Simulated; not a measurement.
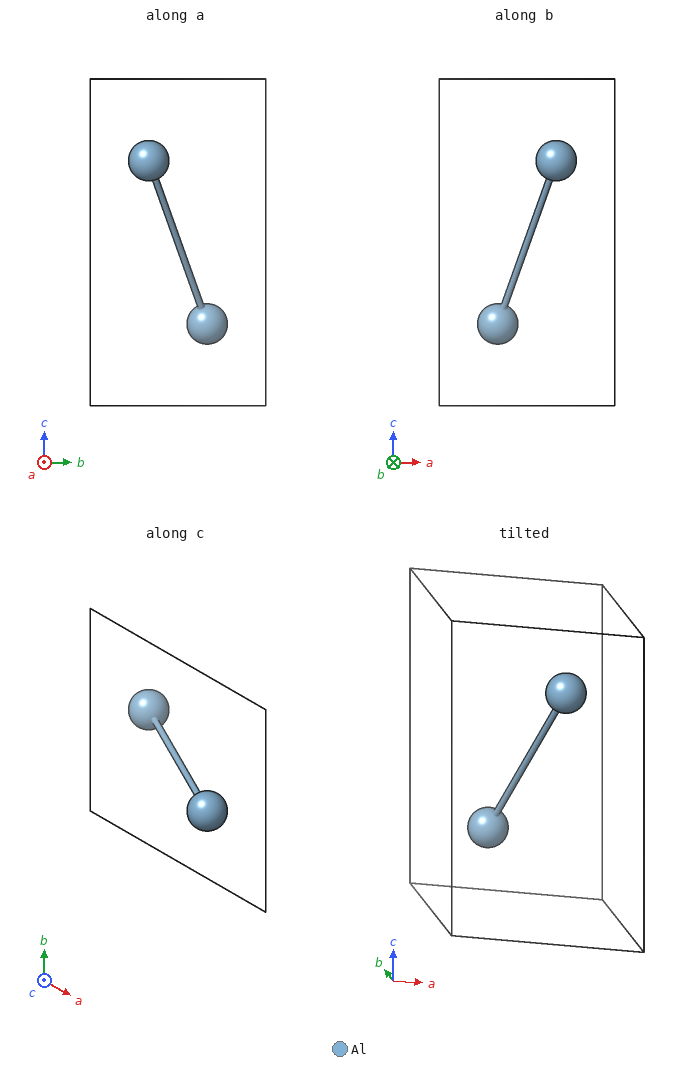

The image is a ball-and-stick drawing of a crystal, viewed along the a axis, along the b axis, along the c axis and slightly off an axis. The parallelepiped is the conventional unit cell.

Lattice parameters: a = 2.910 Å, b = 2.910 Å, c = 4.692 Å, α = 90.00°, β = 90.00°, γ = 120.00°. Put a along x and b in the xy plane.

> Express the structure as a POSCAR file.

```
Al
1.0
     2.910    0.000    0.000
    -1.455    2.520    0.000
     0.000    0.000    4.692
Al
2
Direct
  0.3333 0.6667 0.2500
  0.6667 0.3333 0.7500
```

Starting structure: a structure type filled with this element by a generator (whether the element takes this form wasn't checked). Earlier steps of the study may have refined or changed the cell and positions. It went into a calculation with the program.

At this level of theory the cell isn't at rest (stretched, at -5 GPa), so its distances can differ from those at equilibrium, the more so the softer the solid.

Time and hardware: the run behind this (2 atoms in its input) needed 0.71 s of wall time on 2 threads of Arm Neoverse V2. The host was shared with other jobs. The program was a development build.
